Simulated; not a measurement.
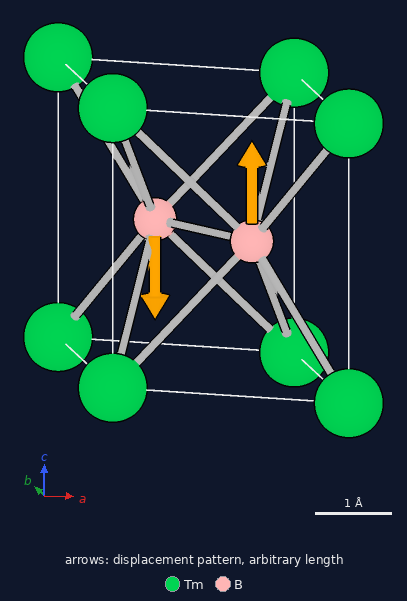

Phonons of crystalline TmB₂ (a generated structure), at the zone centre. The optical levels lie at 339 (×2), 354, 587, 656 (×2) cm⁻¹. One mode is drawn. The orange arrows give the relative displacements of the atoms. A ball-and-stick model of the cell of the calculation, seen slightly off an axis.

All numbers below come from DFT PBE, scalar-relativistic, plane waves, PAW; 4f electrons in the core of a trivalent norm-conserving potential. Settings: plane-wave cutoff 690 eV; k-point mesh 18 × 18 × 12; occupations fermi dirac; smearing width 0.15 eV; no spin polarisation.

The frequencies depend somewhat on the k-mesh and the smearing.

> To which level does it belong?

The level at 587 cm⁻¹. This is the B₁g mode, optical level 3 of 4, counted from below, silent by symmetry (neither infrared- nor Raman-active). The Tm atoms stay at rest; all motion is along c; atoms of one kind move against one another, with no net shift of their sublattice.

Timing: the PBE phonon run behind this took 58 min of wall time on one thread of Arm Neoverse V1, with a peak memory of 1.8 GiB. Launch command: `dft run input.yaml --threads 1 --pin off --max-ram 2560MiB --backend cpu --events-out ev --progress --plain --runs-dir out`. The host was shared, and the program was a development build.
